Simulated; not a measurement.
**Geometry relaxation of PbSe (part 2 of 3)**

The same run, continued: PbSe (20 atoms in the cell); DFT PBEsol, scalar-relativistic, plane waves, PAW, no spin polarisation; cutoff 420 eV, 1×1×7 k-mesh, Gaussian smearing of 0.05 eV. It belongs to a series of runs on one base structure; here: (5,0) tube.

Geometry of the input (Å; fractional positions):
```
16.4000  0.0000  0.0000
0.0000  16.3000  0.0000
0.0000  0.0000  6.8863
Pb 0.6452  0.5000  0.6667
Pb 0.5449  0.6390  0.6667
Pb 0.6175  0.5859  0.1667
Pb 0.3825  0.5859  0.6667
Pb 0.4551  0.6390  0.1667
Pb 0.3825  0.4141  0.6667
Pb 0.3548  0.5000  0.1667
Pb 0.5449  0.3610  0.6667
Pb 0.4551  0.3610  0.1667
Pb 0.6175  0.4141  0.1667
Se 0.6947  0.6423  0.8333
Se 0.7406  0.5000  0.3333
Se 0.4256  0.7302  0.8333
Se 0.5744  0.7302  0.3333
Se 0.2594  0.5000  0.8333
Se 0.3053  0.6423  0.3333
Se 0.4256  0.2698  0.8333
Se 0.3053  0.3577  0.3333
Se 0.6947  0.3577  0.8333
Se 0.5744  0.2698  0.3333
```

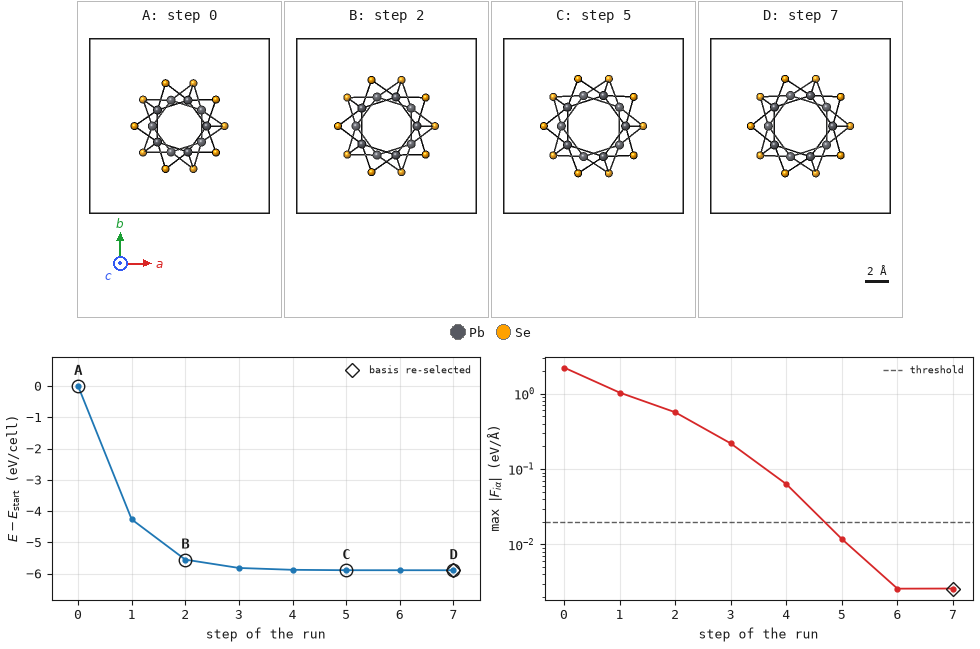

Frames of the relaxation (ball-and-stick view of the cell of the calculation, with the vacuum cut short, along the c axis) above the curves, on which the letters mark them (the first geometry is step 0 here and step 1 in the log).

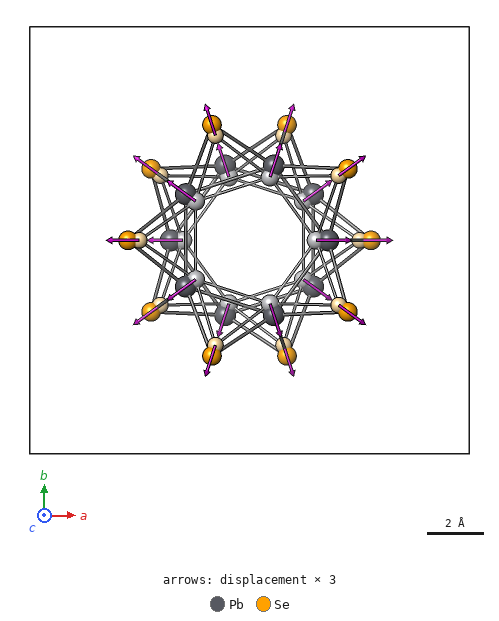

Start (faint) and end (solid) with the displacements (without the part carried along by the change of the cell) as pink arrows, magnified 3 times (ball-and-stick view of the cell of the calculation, with the vacuum cut short, along the c axis). The largest moves relative to the cell, 0.44 Å, are those of 10 atoms (Pb1, Pb2, Pb3, Pb4 and others). Largest moves by element: Pb 0.44 Å, Se 0.41 Å. Along the periodic axis the drawn cell goes c 6.886 → 6.927 Å (+0.6 %). Among the contacts that change: Pb1–Pb2 2.800 → 3.309 Å, Pb10–Se12 2.712 → 2.907 Å, Pb10–Se19 2.778 → 2.745 Å. Among the angles that change: Pb2–Se13–Pb4 62.2° → 69.4°, Se11–Pb2–Se13 117.6° → 123.2°, Pb1–Pb2–Se11 58.9° → 55.3°. After 6 geometry steps the energy has fallen by 5.892 eV per cell of the calculation. Largest force component: 2.2 eV/Å at the start, 0.0026 eV/Å at the end. A last SCF at the same geometry on a re-selected plane-wave basis shifts the energy by −0.4 meV per cell of the calculation. (Atoms are counted from 1 in the order of the input.)

```
basis re-selected at this cell: Δ(F+E_penalty+E_count) = -4.006e-4 eV, ΔP = -0.001 GPa vs the last step (what re-selecting the basis moved, of the pressure what is left beyond the Pulay correction that the steps carried, after the strain that the cell walked since its last selection, with what the two solves' SCF thresholds leave and, on support functions, any second-order correction that the steps lacked; it is no measure of the basis error at this ecutwfc). This SCF's stress stands 1.26e-3 GPa from its target on what of the cell is left free (relax.cell.stress_tol is 3.00e-2 GPa) and its largest allowed force component is 2.60e-3 eV/Å (relax.f_tol is 2.00e-2 eV/Å): within both
WARN: The output density's exchange-correlation potential varies sharply where the density is thin. Do not read a vacuum level from v_tot or v_xc, or from such a field of the output density. On a cell that repeats whose density bears no net charge and no dipole along the vacuum's axis use v_es (v_loc + v_h of the components); under efield.dipole_correction with no amplitude use v_es + v_field, which holds any external_charges[].barrier, or the levels of the report's work_function block, which leave it out; under a non-zero efield.amplitude the vacuum is tilted and has no level; on a cell that repeats and bears such a dipole with no correction it is tilted too, and efield.dipole_correction with no amplitude gives each side of its ramp a level where efield: is served; in a cell that repeats whose density bears a net charge (total_charge, or a fill off its count) it is curved and has none; of a slab under crystal.periodic whose density bears no net charge use v_es, which has a level on each side, short of where the two are joined; of another it falls or rises all the way out and has none; of a slab beside external_charges read slab_vacuum_level instead, which it has where they leave it neutral. The grid or the basis barely resolves most such structure, and the values can differ between equally converged runs; as a rule a tighter scf.convergence.dr2_threshold does not remove it. Where the density itself ripples (under the LDA too) a higher basis.ecutwfc lessens it. The files hold the spikes' plane waves up to the density's cutoff. Files: v_tot_of_output_density and the like, and their columns of v_z.tsv (output.write_potential); v_xc_of_output_density and the like, and their columns of v_comp_z.tsv (output.write_potential_components). Measured: with its Gaussian average of σ = 0.25 Å subtracted twice, the exchange-correlation potential is over 0.1 eV at 12158 of the grid points where the equally averaged density (valence and model cores) is under 1e-3 e/Å³, and 1.17 eV at the most among them, at an averaged density of 4.6e-5 e/Å³. The input density's (outcome.potential() and, of a run that writes arrays, v_tot and v_xc) is over 0.1 eV, so measured, at 12142 points of its own thin density, 1.18 eV at the most. See output.write_potential in the manual, Limitations
SCF converged after 8 iterations
Free energy (F): -171792.442665 eV
Harris-Foulkes:  -171792.442665 eV  (|F-HF|=1.75e-9)
Internal energy: -171792.442665 eV  (E = F + TS)
E sigma→0 (E₀):  -171792.442665 eV
Fermi energy:    -0.971370 eV
--- Per-component energies (eV) ---
  E_band       = -7205.398399
  E_kinetic    = 4066.926512
  E_local      = -126174.961127  (includes V_loc(G=0)·N_el)
  E_nonlocal   = -2406.033561
  E_hartree    = 60388.230839
  E_xc         = -3214.604407
  E_vxc        = -2295.305048  (∫ρ·V_xc dr)
  E_paw        = -121232.778303  (= ΣΔE_a)
  E_vpaw       = -1172.481325  (= ΣTr[D̂ρ^β])
  E_aug_tail   = -0.005448  (compensation charges beyond the density's cutoff)
  E_ewald      = 16770.077160
  E_core_change = 10.705670  (= ΣΔE_core)
  E_smearing   = -0.000000  (= −TS)
  E_closure    = -0.000000  (closes the sum)
  Σ components = -171792.442665   (vs F -171792.442665, Δ=0.00e0)
--- Forces (eV/Å), atoms counted from 1 ---
  atom   1  Pb     0.00006530     0.00000000    -0.00123170
  atom   2  Pb     0.00055015     0.00036590    -0.00101380
  atom   3  Pb     0.00122570     0.00099218    -0.00019669
  atom   4  Pb    -0.00122570     0.00099218    -0.00019669
  atom   5  Pb    -0.00055015     0.00036590    -0.00101380
  atom   6  Pb    -0.00122570    -0.00099218    -0.00019669
  atom   7  Pb    -0.00006530     0.00000000    -0.00123170
  atom   8  Pb     0.00055015    -0.00036590    -0.00101380
  atom   9  Pb    -0.00055015    -0.00036590    -0.00101380
  atom  10  Pb     0.00122570    -0.00099218    -0.00019669
  atom  11  Se    -0.00081192    -0.00065224     0.00092150
  atom  12  Se    -0.00260393     0.00000000     0.00027424
  atom  13  Se     0.00056048    -0.00180835     0.00076784
  atom  14  Se    -0.00056048    -0.00180835     0.00076784
  atom  15  Se     0.00260393     0.00000000     0.00027424
  atom  16  Se     0.00081192    -0.00065224     0.00092150
  atom  17  Se     0.00056048     0.00180835     0.00076784
  atom  18  Se     0.00081192     0.00065224     0.00092150
  atom  19  Se    -0.00081192     0.00065224     0.00092150
  atom  20  Se    -0.00056048     0.00180835     0.00076784
  max |Σ_I F_I| component: 4.69e-7 eV/Å
--- Stress (GPa, compression-positive) ---
       -0.001288       0.000000       0.000000
        0.000000       0.000570       0.000000
        0.000000       0.000000      -0.001260
  P = ⅓ Tr σ = -0.0007 GPa (-0.007 kbar)
--- Band table (eV) ---
  k-point 0: bands = ["-48.1364", "-48.1364", "-48.1354", "-48.1354", "-48.1354", "-48.1354", "-48.1342", "-48.1342", "-48.1332", "-48.1332", "-48.1332", "-48.1332", "-48.1327", "-48.1327", "-48.1327", "-48.1327", "-48.1304", "-48.1304", "-48.1304", "-48.1304", "-48.1102", "-48.1102", "-48.1092", "-48.1092", "-48.1092", "-48.1092", "-48.1063", "-48.1063", "-48.1063", "-48.1063", "-48.1022", "-48.1022", "-48.1013", "-48.1013", "-48.1013", "-48.1013", "-48.0987", "-48.0987", "-48.0987", "-48.0987",
      "-48.0965", "-48.0965", "-48.0955", "-48.0955", "-48.0955", "-48.0955", "-48.0928", "-48.0928", "-48.0928", "-48.0928", "-17.9211", "-17.8649", "-17.8644", "-17.8586", "-17.8585", "-17.8554", "-17.8549", "-17.8402", "-17.8180", "-17.8177", "-17.8041", "-17.7922", "-17.7829", "-17.7825", "-17.7792", "-17.7792", "-17.7756", "-17.7754", "-17.7693", "-17.7687", "-17.7336", "-17.7334", "-17.7289", "-17.7288", "-17.7246", "-17.7211", "-17.7208", "-17.7043", "-17.7018", "-17.7010",
      "-17.6969", "-17.6897", "-17.6895", "-17.6747", "-17.6745", "-17.6698", "-17.6697", "-17.6440", "-17.6433", "-17.6378", "-17.6377", "-17.6307", "-17.6306", "-17.6253", "-17.6213", "-17.6212", "-17.5919", "-17.5919", "-17.5499", "-17.5467", "-13.9613", "-13.7694", "-13.7684", "-13.3600", "-13.3585", "-13.0207", "-13.0190", "-12.9164", "-12.9116", "-12.9114", "-9.6482", "-9.5649", "-9.1920", "-9.1915", "-9.0617", "-9.0603", "-8.3944", "-8.3937", "-8.3073", "-8.3053",
      "-4.6677", "-4.3397", "-4.3396", "-4.3105", "-4.3080", "-4.0750", "-4.0715", "-3.6032", "-3.6028", "-3.5533", "-3.5498", "-3.2305", "-3.1466", "-3.1451", "-3.0425", "-3.0412", "-2.8840", "-2.7779", "-2.4946", "-2.4936", "-2.2891", "-2.2889", "-2.1935", "-2.1477", "-1.6915", "-1.6907", "-1.6608", "-1.6607", "-1.3715", "-1.3708", "-0.5737", "-0.2112", "0.0911", "0.0954", "0.3861", "0.3897", "0.8147", "0.8179", "0.9101", "1.3787",
      "1.3809", "1.8684", "1.8756", "2.6493", "2.6537", "2.6692", "2.6714", "2.7360", "2.7422", "3.0908", "3.2451", "3.3377", "3.3490", "3.5035", "3.5049", "3.6691", "3.6736", "3.8252", "3.9327", "3.9445"]
  k-point 1: bands = ["-48.1364", "-48.1364", "-48.1354", "-48.1354", "-48.1354", "-48.1354", "-48.1342", "-48.1342", "-48.1332", "-48.1332", "-48.1332", "-48.1332", "-48.1327", "-48.1327", "-48.1327", "-48.1327", "-48.1304", "-48.1304", "-48.1304", "-48.1304", "-48.1102", "-48.1102", "-48.1092", "-48.1092", "-48.1092", "-48.1092", "-48.1063", "-48.1063", "-48.1063", "-48.1063", "-48.1022", "-48.1022", "-48.1013", "-48.1013", "-48.1013", "-48.1013", "-48.0987", "-48.0987", "-48.0987", "-48.0987",
      "-48.0965", "-48.0965", "-48.0955", "-48.0955", "-48.0955", "-48.0955", "-48.0928", "-48.0928", "-48.0928", "-48.0928", "-17.9184", "-17.8676", "-17.8671", "-17.8584", "-17.8580", "-17.8578", "-17.8578", "-17.8476", "-17.8240", "-17.8237", "-17.7961", "-17.7885", "-17.7884", "-17.7881", "-17.7854", "-17.7854", "-17.7716", "-17.7714", "-17.7673", "-17.7668", "-17.7315", "-17.7312", "-17.7270", "-17.7245", "-17.7243", "-17.7231", "-17.7228", "-17.7011", "-17.7003", "-17.6986",
      "-17.6979", "-17.6903", "-17.6901", "-17.6718", "-17.6717", "-17.6687", "-17.6686", "-17.6421", "-17.6416", "-17.6350", "-17.6348", "-17.6307", "-17.6306", "-17.6289", "-17.6193", "-17.6192", "-17.5919", "-17.5919", "-17.5500", "-17.5470", "-13.9209", "-13.7340", "-13.7330", "-13.3427", "-13.3411", "-13.0365", "-13.0348", "-12.9851", "-12.9634", "-12.9632", "-9.6257", "-9.5580", "-9.1794", "-9.1788", "-9.0632", "-9.0618", "-8.4083", "-8.4075", "-8.3257", "-8.3240",
      "-4.5800", "-4.2693", "-4.2679", "-4.2317", "-4.2317", "-4.1183", "-4.1157", "-3.6187", "-3.6184", "-3.4978", "-3.4955", "-3.2903", "-3.2889", "-3.1890", "-2.9384", "-2.9368", "-2.9004", "-2.8457", "-2.4334", "-2.4326", "-2.2595", "-2.2279", "-2.2278", "-2.1932", "-1.7019", "-1.7010", "-1.6734", "-1.6733", "-1.4262", "-1.4256", "-0.4163", "-0.2618", "0.1041", "0.1081", "0.3715", "0.3753", "0.8393", "0.8426", "1.0392", "1.2293",
      "1.2341", "1.9215", "1.9283", "2.5516", "2.5771", "2.5785", "2.6619", "2.6685", "2.7095", "2.7128", "3.3425", "3.3433", "3.3958", "3.4531", "3.4664", "3.6603", "3.6643", "3.8838", "3.8948", "3.9760"]
  k-point 2: bands = ["-48.1364", "-48.1364", "-48.1354", "-48.1354", "-48.1354", "-48.1354", "-48.1342", "-48.1342", "-48.1332", "-48.1332", "-48.1332", "-48.1332", "-48.1327", "-48.1327", "-48.1327", "-48.1327", "-48.1304", "-48.1304", "-48.1304", "-48.1304", "-48.1102", "-48.1102", "-48.1092", "-48.1092", "-48.1092", "-48.1092", "-48.1063", "-48.1063", "-48.1063", "-48.1063", "-48.1022", "-48.1022", "-48.1013", "-48.1013", "-48.1013", "-48.1013", "-48.0987", "-48.0987", "-48.0987", "-48.0987",
      "-48.0965", "-48.0965", "-48.0955", "-48.0955", "-48.0955", "-48.0955", "-48.0928", "-48.0928", "-48.0928", "-48.0928", "-17.9102", "-17.8732", "-17.8729", "-17.8659", "-17.8657", "-17.8631", "-17.8553", "-17.8553", "-17.8348", "-17.8346", "-17.7973", "-17.7971", "-17.7958", "-17.7957", "-17.7793", "-17.7786", "-17.7657", "-17.7654", "-17.7628", "-17.7623", "-17.7338", "-17.7286", "-17.7281", "-17.7279", "-17.7276", "-17.7161", "-17.7159", "-17.7131", "-17.6977", "-17.6973",
      "-17.6897", "-17.6896", "-17.6890", "-17.6760", "-17.6759", "-17.6532", "-17.6529", "-17.6403", "-17.6399", "-17.6394", "-17.6304", "-17.6303", "-17.6279", "-17.6276", "-17.6138", "-17.6137", "-17.5934", "-17.5933", "-17.5502", "-17.5479", "-13.8033", "-13.6318", "-13.6309", "-13.2941", "-13.2926", "-13.1641", "-13.1020", "-13.1016", "-13.0815", "-13.0799", "-9.5783", "-9.5425", "-9.1484", "-9.1475", "-9.0697", "-9.0683", "-8.4340", "-8.4333", "-8.3708", "-8.3698",
      "-4.3368", "-4.2121", "-4.2112", "-4.1839", "-4.1831", "-3.9854", "-3.9853", "-3.5762", "-3.5761", "-3.5331", "-3.5320", "-3.2996", "-3.2996", "-3.2135", "-3.0689", "-2.7560", "-2.7543", "-2.7286", "-2.4818", "-2.4816", "-2.4327", "-2.2699", "-2.0838", "-2.0832", "-1.7372", "-1.7361", "-1.6973", "-1.6973", "-1.5638", "-1.5636", "-0.3250", "-0.1535", "0.1539", "0.1575", "0.3686", "0.3726", "0.8631", "0.8670", "0.9623", "0.9692",
      "1.2907", "1.8042", "2.0269", "2.0328", "2.2794", "2.2802", "2.6586", "2.6622", "2.6913", "2.6996", "3.2129", "3.2129", "3.5675", "3.5705", "3.6102", "3.6132", "3.7127", "3.7180", "3.7527", "4.0708"]
```

Run time: the PBEsol cell relaxation behind this (20 atoms in its input) took 12 min of wall time on 4 threads of Arm Neoverse V1, with a peak memory of 5.3 GiB. The command was `dft run input.yaml --threads 4 --pin off --max-ram 9216MiB --backend cpu --events-out ev --progress --plain --runs-dir out`. The host was shared, so the time is rough. The program was a development build.
